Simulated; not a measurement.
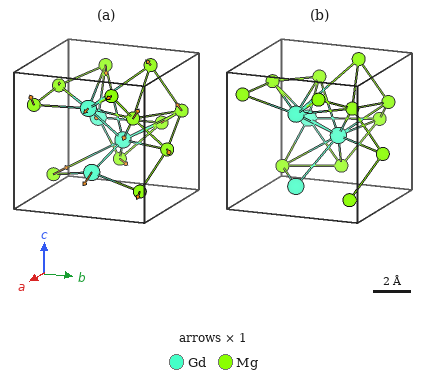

The structure of an amorphous cell of composition GdMg3 (coarse preliminary run) before (left) and after (right) a relaxation, at one scale. The orange arrows give the displacements, at their true length.

A ball-and-stick model of the cell of the calculation, seen slightly off an axis.

These are results of an electronic-structure code, DFT PBEsol, scalar-relativistic, plane waves, PAW, not measurements. Settings: plane-wave cutoff 420 eV; k-point mesh 1 × 1 × 1; occupations gaussian; smearing width 0.1 eV; collinear spin; atoms relaxed in a fixed cell; force threshold 0.3 eV/Å; at most 10 steps.

Question: Summarise the run.

Answer: A Mg atom moves most: 1.21 Å roughly along [−3 1 1]. By element the largest moves are Mg 1.21 Å, Gd 1.14 Å. The cell stays as it was. Some distances before and after: Gd–Mg 5.846 → 4.351 Å, Gd–Mg 5.218 → 3.841 Å, Gd–Mg 4.877 → 3.596 Å, Gd–Mg 4.526 → 3.269 Å. New near contacts form, among them: Gd–Mg (4.15 → 3.22 Å), Gd–Mg (4.21 → 3.21 Å), Gd–Mg (4.53 → 3.27 Å). Among the angles between lasting bonds that change: Mg–Mg–Mg 154.8° → 102.4°, Gd–Mg–Mg 157.3° → 113.5°, Mg–Mg–Mg 131.9° → 101.5°. The energy falls by 8.294 eV per cell of the calculation in 9 geometry steps. Largest force component: 3 eV/Å at the start, 0.15 eV/Å at the end. Cost: 23 s on 8 threads of Intel(R) Xeon(R) CPU @ 2.60GHz (Ice Lake), with other jobs on the host, peak memory 0.82 GiB.

Limits of the set-up: the k-point mesh may be coarse for a cell with partly filled bands; the periodic images lie only 7.8 Å apart, so the values are limited by the cell's size.
